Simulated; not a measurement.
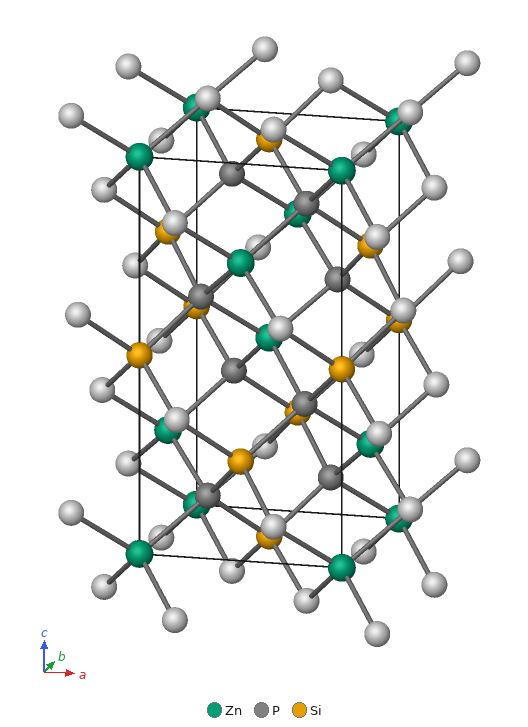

Ball-and-stick drawing of the structure, looking slightly off an axis. The conventional unit cell is drawn as a box. Bonded atoms from the next cells complete the picture, in fainter colours.

ZnSiP2, chalcopyrite, space group I-42d (No. 122), a = 5.377 Å, b = 5.377 Å, c = 10.468 Å, α = 90.00°, β = 90.00°, γ = 90.00°. The structure was taken from a structure type filled with these elements by a generator (whether the compound takes this form wasn't checked). Earlier steps of the study may have refined or changed the cell and positions. The program was used for an electronic-structure calculation on it.

This one geometry was computed with an electronic-structure code (DFT, plane waves, PAW) at four levels of theory: r2SCAN, PBE, PBE0 and HSE06. It was relaxed beforehand with r2SCAN.

> Which level gives the highest pressure at this volume, and what does that say about its equilibrium volume?

Highest: PBE (2.0 GPa), which points to the largest equilibrium volume. Lowest, with the smallest volume: r2SCAN (0.0 GPa). Levels within 0.5 GPa of each other can't be told apart.

> How does the band gap change with the level of theory?

PBE: a gap of 1.31 eV, direct; r2SCAN: a gap of 1.56 eV, direct; HSE06: a gap of 1.99 eV, direct; PBE0: a gap of 2.65 eV, direct.

> Collect the results in a table.

| level | cutoff (eV) | k-mesh of the run's cell | gap (eV) | pressure (GPa) |
| --- | --- | --- | --- | --- |
| r2SCAN | 500 | 6×6×6 | 1.56 | 0.0 |
| PBE | 420 | 6×6×6 | 1.31 | 2.0 |
| PBE0 | 420 | 4×4×4 | 2.65 | 0.5 |
| HSE06 | 420 | 4×4×4 | 1.99 | 0.7 |

Gaps are taken on the k-mesh, the band path or extra points of each run.

Wall time of the runs with 8 atoms in the input, where recorded: PBE band structure, 12 s; r2SCAN single point, 14 s. They ran on 2 threads (processor not recorded). Launch command: `dft run input.yaml --threads 2 --pin off --max-ram 18432MiB --backend cpu --events-out ev --progress --plain --runs-dir out`. Each time covers all that its run computed. The program was a development build.
